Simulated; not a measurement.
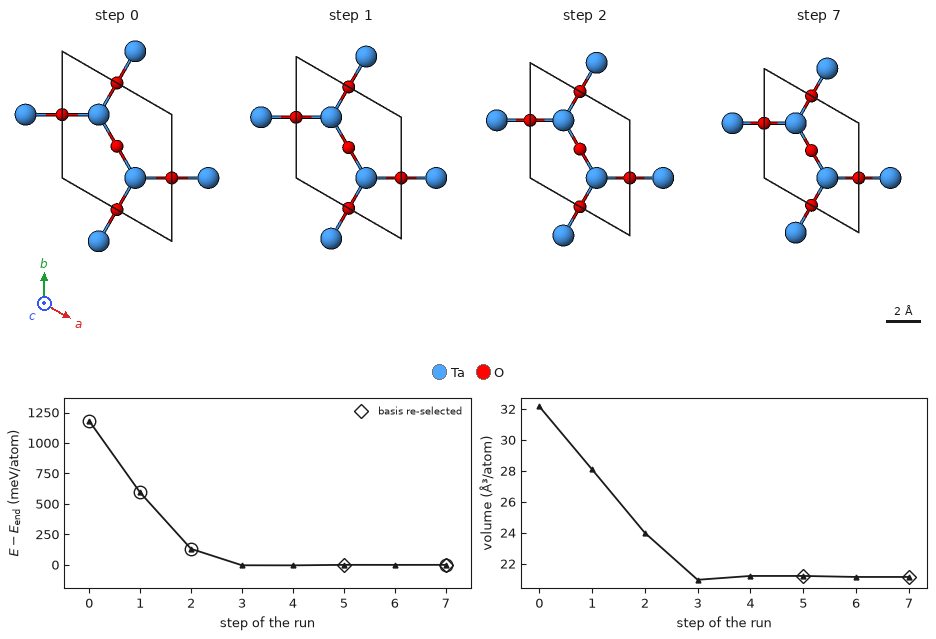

Frames of a relaxation of crystalline Ta2O5 (a generated structure, set up in P6/mmm) (coarse preliminary run), marked on the history of the run. The picture is a ball-and-stick view of the cell of the calculation, seen along the c axis.

Computed with DFT PBE, scalar-relativistic, plane waves, PAW.

The input:
```yaml
crystal:
  lattice:
    - [7.66307906, 0.0, 0.0]
    - [-3.83153953, 6.63642114, 0.0]
    - [0.0, 0.0, 4.42790181]
  atoms:
    - { symbol: Ta, position: [0.33333333, 0.66666667, 0.5] }
    - { symbol: Ta, position: [0.66666667, 0.33333333, 0.5] }
    - { symbol: O, position: [0.33333333, 0.66666667, 0.0] }
    - { symbol: O, position: [0.0, 0.5, 0.5] }
    - { symbol: O, position: [0.5, 0.5, 0.5] }
    - { symbol: O, position: [0.5, 0.0, 0.5] }
    - { symbol: O, position: [0.66666667, 0.33333333, 0.0] }
basis:
  ecutwfc: 420
kpoints:
  mp_grid: { grid: [3, 3, 4] }
hamiltonian:
  xc: pbe
scf:
  occupations: { method: gaussian, width: 0.1 }
  lower_state_search: "off"
output:
  forces: true
  stress: true
  eigenvalues: true
relax:
  adjacent_minimum: "off"
  f_tol: 0.04
  max_steps: 70
  cell: { stress_tol: 0.4 }
```

Launched with:
```bash
dft run input.yaml --threads 1 --pin off --max-ram 2560MiB --backend cpu --events-out ev --progress --plain --runs-dir out
```

What happens along the run?

Answer. Over 5 accepted moves (7 points after the start) the energy falls by 1182 meV per atom. All forces vanish by symmetry, so only the cell relaxes. The pressure goes from −23.53 to 0.00 GPa. At 2 points the geometry stayed and the basis and grid were re-selected for the new cell (energy shift of 4.1 meV per atom at most each time). No atom moves by more than 0.005 Å relative to the cell. The volume changes by −34.3 %, with a = b 7.663 → 6.619 Å (−13.6 %), c 4.428 → 3.901 Å (−11.9 %). Some distances before and after: Ta1–O4 2.212 → 1.911 Å, Ta1–O3 2.214 → 1.951 Å. The space group stays P6/mmm (No. 191). The run took 24 s on 1 thread of AMD EPYC 7R43 64-Core Processor (Zen 3) (shared host), peak memory 0.5 GiB. Energy changes below include the shifts from bases selected anew. From step 0 to 1: volume −12.7 %, energy −587 meV per atom. From step 1 to 2: volume −14.6 %, energy −463 meV per atom. From step 2 to 7: volume −11.9 %, energy −132 meV per atom.

```json
{"step": "0", "E − E(0), meV/atom": "0.00", "pressure, GPa": "-23.53", "volume, Å³/atom": "32.169", "note": ""}
{"step": "1", "E − E(0), meV/atom": "-587.46", "pressure, GPa": "-21.19", "volume, Å³/atom": "28.098", "note": ""}
{"step": "2", "E − E(0), meV/atom": "-1050.02", "pressure, GPa": "-12.70", "volume, Å³/atom": "23.999", "note": ""}
{"step": "3", "E − E(0), meV/atom": "-1185.04", "pressure, GPa": "1.61", "volume, Å³/atom": "20.965", "note": ""}
{"step": "4", "E − E(0), meV/atom": "-1185.67", "pressure, GPa": "-0.02", "volume, Å³/atom": "21.214", "note": ""}
{"step": "5", "E − E(0), meV/atom": "-1181.58", "pressure, GPa": "-0.43", "volume, Å³/atom": "21.214", "note": "same geometry, new basis"}
{"step": "6", "E − E(0), meV/atom": "-1181.83", "pressure, GPa": "0.01", "volume, Å³/atom": "21.149", "note": ""}
{"step": "7", "E − E(0), meV/atom": "-1181.57", "pressure, GPa": "0.00", "volume, Å³/atom": "21.149", "note": "same geometry, new basis"}
```
